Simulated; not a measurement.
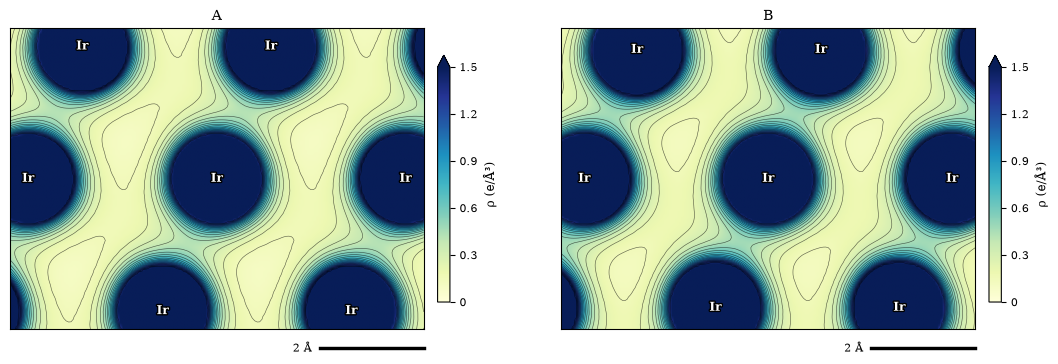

Ir. The valence pseudo-density of two cells that differ in size, on the (001) plane of each (indices in the axes of the calculation cell), at one length scale and on one colour scale; one has 15.8 and the other 17.1 Å³ an atom.

Theory: DFT, PBE, plane waves (420 eV) with PAW, scalar-relativistic.

In a PAW calculation such maps are meaningful between the atoms, not at the nuclei.

The larger cell:

```xyz
2
Lattice="-2.1925 2.5540 1.3498 2.5540 -2.1925 1.3498 2.5695 2.5695 -0.6878" Properties=species:S:1:pos:R:3 pbc="T T T"
Ir    2.4475   -2.0860    1.3498
Ir    0.3854    2.5456    1.0059
```

The smaller cell: a = 3.535 Å, b = 3.535 Å, c = 3.605 Å, α = 90.00°, β = 90.00°, γ = 135.48°.

Question: Which panel shows the smaller cell, and what does the compression change?

Answer: Panel B is the smaller cell, by 7 % in volume. From the larger cell to the smaller, one Ir–Ir contact goes from 2.75 to 2.68 Å, and the density at its midpoint from 0.42 to 0.47 e/Å³; the pressure goes from −19 to 0.0 GPa.

Run times: of two timed runs behind this (PBE equation of state; inputs of 2 atoms), the shorter needed 50 s of wall time and the longer 62 s, on 2 threads of Arm Neoverse V1. The hosts were shared with other jobs. The program was a development build.
